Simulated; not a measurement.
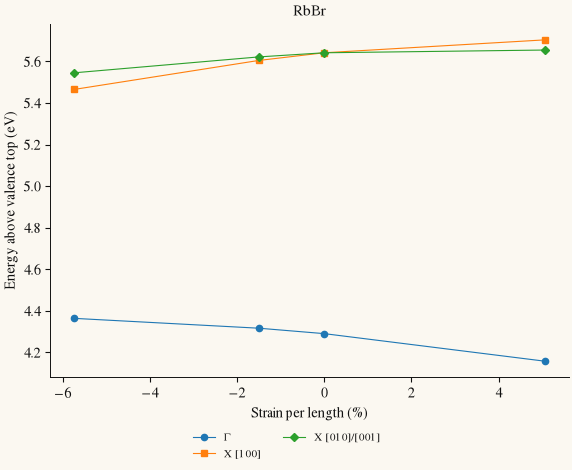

Lowest conduction level at each named k point, counted from the valence-band top at Γ.

System: rocksalt RbBr, space group Fm-3m, 2 atoms in the primitive cell, relaxed with r2SCAN; unstrained, cubic a = 6.922 Å. The cell is strained along x with the other two lengths held; symmetry fixes the atoms. Points keep the names of the unstrained cell; those that the strain makes unlike carry their directions on the cubic axes x, y, z. Computed with an electronic-structure code: PBE, built-in PAW set, no spin polarisation, no spin-orbit coupling, 6×6×6 k mesh, 420 eV cutoff, Fermi-Dirac smearing of 0.02 eV.

**How does the strain split the X points of the conduction band?**

Unstrained, the X points are equivalent. At −5.74 % the lowest conduction level is 5.46 eV at X [100] and 5.54 eV at X [010]/[001] above the valence top, a splitting of 0.08 eV, or 14 meV for each 1 % of strain on average.

**Which of these conduction levels is lowest, and does that change?**

The lowest is the one at Γ, over the whole range, so among these points the gap stays direct.

The values:
```csv
strain,Γ (eV),X [100] (eV),X [010]/[001] (eV)
−5.74 %,4.36,5.46,5.54
−1.5 %,4.32,5.60,5.62
0 %,4.29,5.64,5.64
+5.07 %,4.16,5.70,5.65
```

The strain splits the threefold valence top at Γ, and levels count from its highest part. Spin-orbit coupling is left out, which matters for Br. LDA, GGA and most meta-GGA functionals understate gaps.

Timing: 4 timed runs behind this (PBE single point; inputs of 2 atoms) took 0.86 to 5.2 s of wall time each, on 2 to 4 threads (processor not recorded). Launch command of the longest: `dft run input.yaml --threads 4 --pin off --max-ram 3686MiB --backend cpu --events-out ev --progress --plain --runs-dir out`. The program was a development build.
